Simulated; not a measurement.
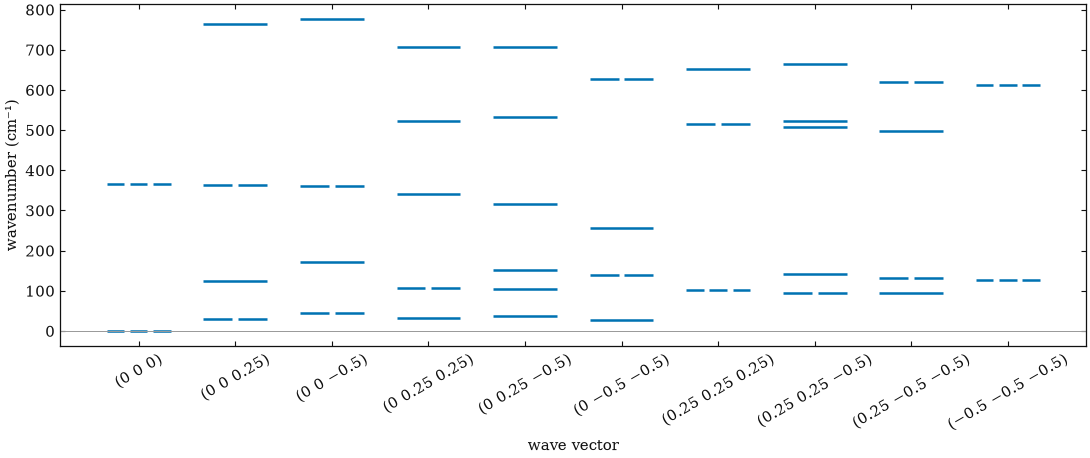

Computed with an electronic-structure code: harmonic phonon frequencies at the irreducible points of a q mesh with atoms at rest in the given cell, q in fractions of the reciprocal cell vectors, no long-range term at q = 0, imaginary frequencies are negative, the first points where there are many; plane waves with PAW datasets. Level: PBE, no spin polarisation.

- wave cutoff: 420 eV
- k mesh: 8×8×8
- occupations: fixed
- pressure: 0 GPa
- phonon method: linear response
- q mesh: 4×4×4

The given structure:
```
CELL_PARAMETERS angstrom
3.41158 0.00000 0.00000
0.00000 3.41158 0.00000
0.00000 0.00000 3.41158
ATOMIC_POSITIONS crystal
K 0.50000 0.50000 0.50000
H 0.00000 0.00000 0.00000
```

Caption: Phonon frequencies at several wave vectors (in fractions of the reciprocal vectors of the given cell) for KH, space group Pm-3m (No. 221) (cell built by us, not taken from a database). Imaginary frequencies are drawn as negative.

No frequency is imaginary, so the structure is stable to these displacements at the wave vectors computed. The highest mode among the wave vectors computed lies at 775.6 cm⁻¹, at (0 0 −0.5) (at the zone centre itself the field of polar modes is left out).

Timing: the PBE phonon run behind this took 79 s of wall time on one thread of Intel Xeon Platinum 8581C (Emerald Rapids), with a peak memory of 0.66 GiB. Command: `dft run input.yaml --threads 1 --pin off --max-ram 2560MiB --backend cpu --events-out ev --progress --plain --runs-dir out`. The host was shared with other jobs. The program was a development build.
